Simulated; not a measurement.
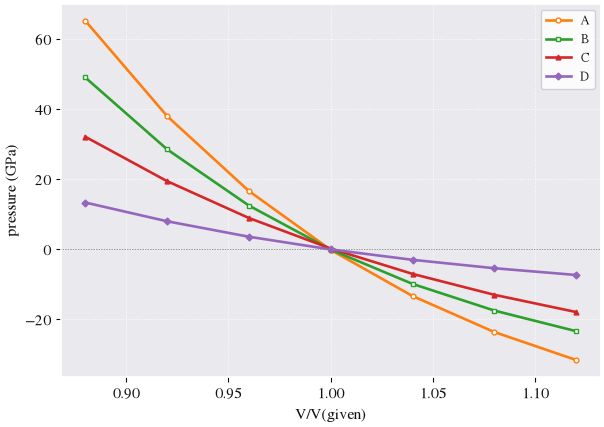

The picture above shows the pressure against V/V(given), with one curve for each element, for As, Ir, Rh and Ta (all in space group P6_3/mmc (No. 194)). The labels are replaced by letters.

Calculation: plane-wave DFT, scalar-relativistic PAW made under PBE with cores redone for the functional, no dispersion; the given relaxed cell is scaled uniformly, energy at zero smearing counts from the unscaled cell, pressure at the given Fermi-Dirac smearing is positive in compression. Level: r2SCAN, no spin polarisation.

wave cutoff 500 eV; smearing width 0.1 eV.

Which letter stands for which compound?

Answer. A: Ir; B: Rh; C: Ta; D: As.

Run times: 28 timed runs behind this (r2SCAN equation of state) took 8.1 to 18 s of wall time each (median 13 s), on one thread of Intel Xeon Platinum 8259CL (Skylake/Cascade Lake). Shared hosts; development build.
